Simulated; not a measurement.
**MnGe: density, localisation and related maps**

Input

```
crystal:
  lattice:
    - [0.0, 2.5303772004, 2.5303772004]
    - [2.5303772004, 0.0, 2.5303772004]
    - [2.5303772004, 2.5303772004, 0.0]
  atoms:
    - { symbol: Mn, position: [0.5, 0.5, 0.5], spin: 3.34 }
    - { symbol: Ge, position: [0.0, 0.0, 0.0], spin: -0.14 }
basis:
  ecutwfc: 420
kpoints:
  mp_grid: { grid: [18, 18, 18] }
  band_path:
    path:
      - [[0.0, 0.0, 0.0], [0.5, 0.0, 0.5], [0.625, 0.25, 0.625]]
      - [[0.375, 0.375, 0.75], [0.0, 0.0, 0.0], [0.5, 0.5, 0.5], [0.5, 0.25, 0.75], [0.5, 0.0, 0.5]]
    npoints: 14
hamiltonian:
  xc: pbe
scf:
  occupations: { method: gaussian, width: 0.1 }
  n_extra_bands: 6
output:
  forces: true
  stress: true
  eigenvalues: true
  populations: true
  dos: { projected: true, de: 0.02, nscf_kmesh: { grid: [22, 22, 22] } }
  bader: true
  write_density: true
  write_potential: true
  elf: true
  volumetric_format: npy
magnetization:
  spin_polarized: true
checkpoint:
  read: start.run
  write: ck
  compress: false
  write_wavefunctions: false
  write_every: 100000
```

Run with:

```sh
dft run input.yaml --threads 1 --pin off --max-ram 2560MiB --backend cpu --events-out ev --progress --plain --runs-dir out
```

Below, planes, directions and counts refer to the conventional cell (a = 5.06 Å, b = 5.06 Å, c = 5.06 Å, α = 90.00°, β = 90.00°, γ = 90.00°).

Space group Fm-3m; a structure generated by program, which may or may not match a known phase; spin-polarised.

All numbers below come from DFT PBE, scalar-relativistic, plane waves, PAW.

The density is the valence pseudo-density of a PAW calculation; it isn't the true density close to the nuclei.

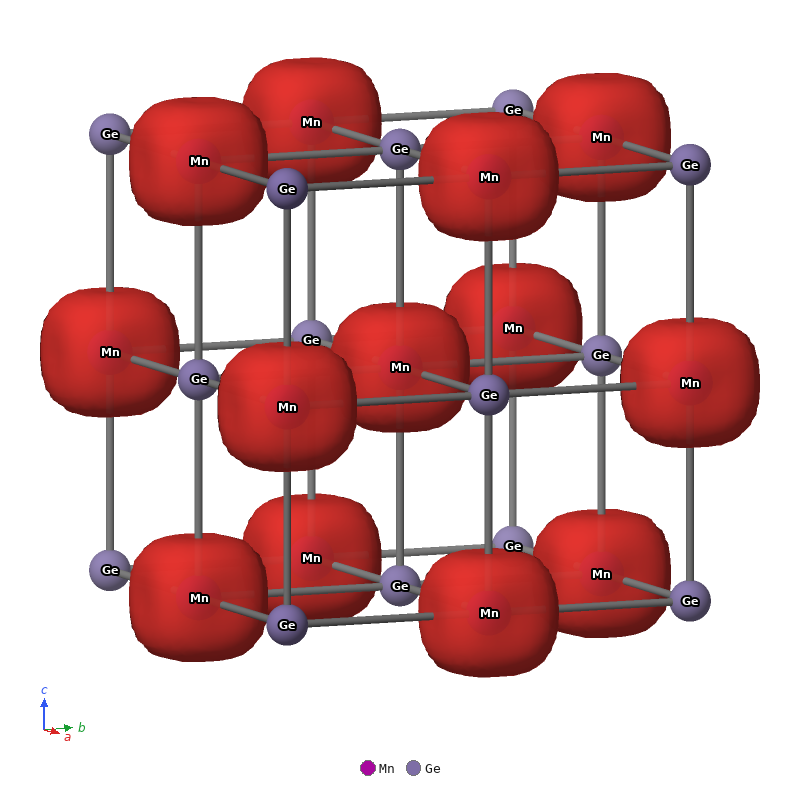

Figure 1. Isosurfaces of the spin density (up minus down) at +0.3 (red) and −0.3 e/Å³ (blue), seen slightly off an axis. Sticks mark near contacts.

Which atoms carry the moments, and with what signs?

Answer. The spin density sits on Mn: +3.0 μB (×4) in one cell of 8 atoms, with smaller moments on Ge (up to −0.13 μB): parallel moments, as they must be, since the calculation's own cell holds one magnetic site. The cell of the calculation (2 atoms) carries 3.0 μB of net spin moment. Only one sign reaches the isovalue.

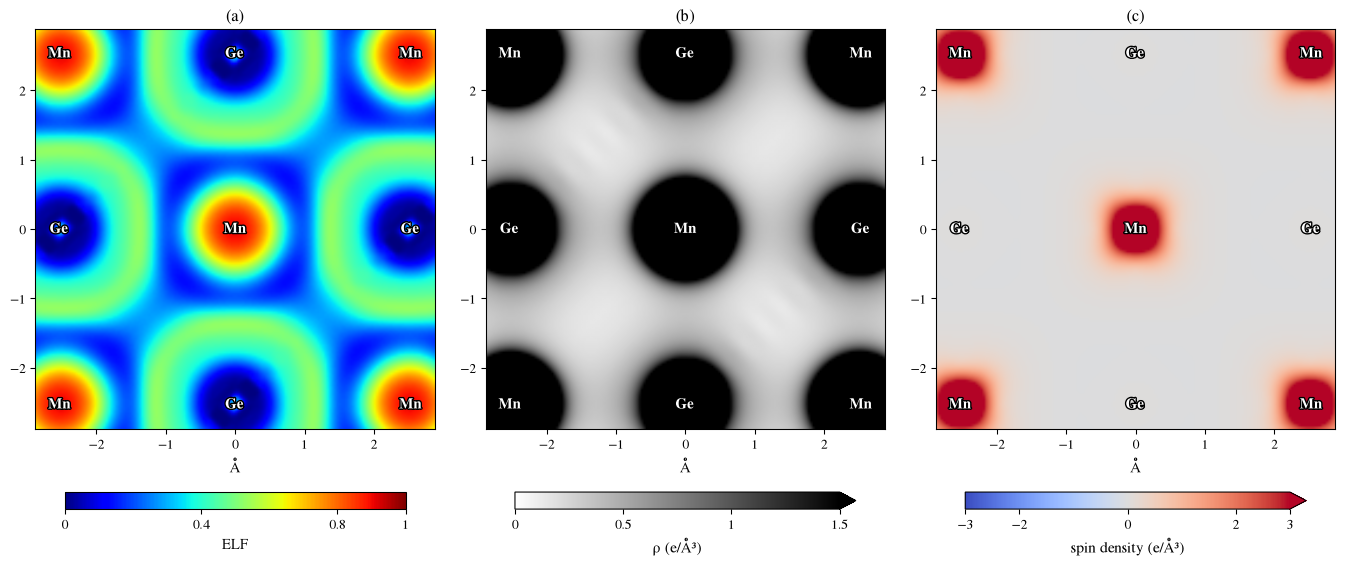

Figure 2. (a) ELF; (b) valence electron density; (c) spin density (up minus down) on the (010) plane of the conventional cell.

Interpret the plot.

Answer. The plane passes through Mn and Ge nuclei. Mn–Ge (2.53 Å): ρ is about 0.36 e/Å³ halfway; the ELF is about 0.45 at the midpoint. Between the atoms the lowest density in this plane is 0.13 e/Å³. The features right at Mn lie inside the PAW spheres, where the map follows smoothed inner orbitals and isn't to be read closely.

Does the calculation give a band gap?

Answer. It has no gap at the Fermi level at this level of theory.

Which way does charge flow, and how much by Bader's partition?

Answer. Electrons move from Mn towards Ge. Bader charges: Mn +0.50 and Ge −0.50 e.

Time and hardware: the run behind this (2 atoms in its input, 2 SCF iterations) took 50 s of wall time on one thread of Intel Xeon at 2.7 GHz, with a peak memory of 0.5 GiB. The host was shared, and the program was a development build.
